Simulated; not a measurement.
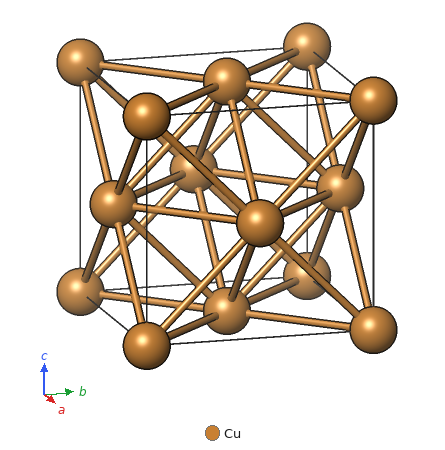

Drawn in the ball-and-stick manner and seen slightly off an axis. The lines enclose the conventional unit cell; boundary atoms appear with their images.

Cu, face-centred cubic (Cu type), space group Fm-3m (No. 225), a = 3.630 Å, b = 3.630 Å, c = 3.630 Å, α = 90.00°, β = 90.00°, γ = 90.00°. Starting structure: a structure as deposited in the Crystallography Open Database. Earlier steps of the study, as a rule a relaxation of our own, may have changed the cell and positions, so they can lie some per cent off the listed ones. It was run through an electronic-structure code as a DFT input.

This one geometry was computed with an electronic-structure code (DFT, plane waves, PAW) at three levels of theory: PBE, r2SCAN and PBEsol.

Question: Which level gives the highest pressure at this volume, and what does that say about its equilibrium volume?

Answer: Highest: PBE (0.0 GPa), which points to the largest equilibrium volume. Lowest, with the smallest volume: PBEsol (-8.1 GPa). Levels within 0.5 GPa of each other can't be told apart.

Question: How does the band gap change with the level of theory?

Answer: All levels give a metal.

Question: Collect the results in a table.

Answer:
| level | cutoff (eV) | k-mesh of the run's cell | gap (eV) | pressure (GPa) |
| --- | --- | --- | --- | --- |
| PBE | 420 | 24×24×24 | metal | 0.0 |
| r2SCAN | 500 | 24×24×24 | metal | -6.4 |
| PBEsol | 420 | 24×24×24 | metal | -8.1 |

Gaps are taken on the k-mesh or band path of each run.

Wall time of the runs: PBE single point, 1.8 min; PBEsol single point, 1.8 min; r2SCAN single point, 3 min. They ran on one thread of Intel Xeon at 2.5 GHz (Skylake/Cascade Lake). Launch command: `dft run input.yaml --threads 1 --pin off --max-ram 2560MiB --backend cpu --events-out ev --progress --plain --runs-dir out`. This isn't a like-for-like benchmark. The hosts were shared, and the program was a development build.
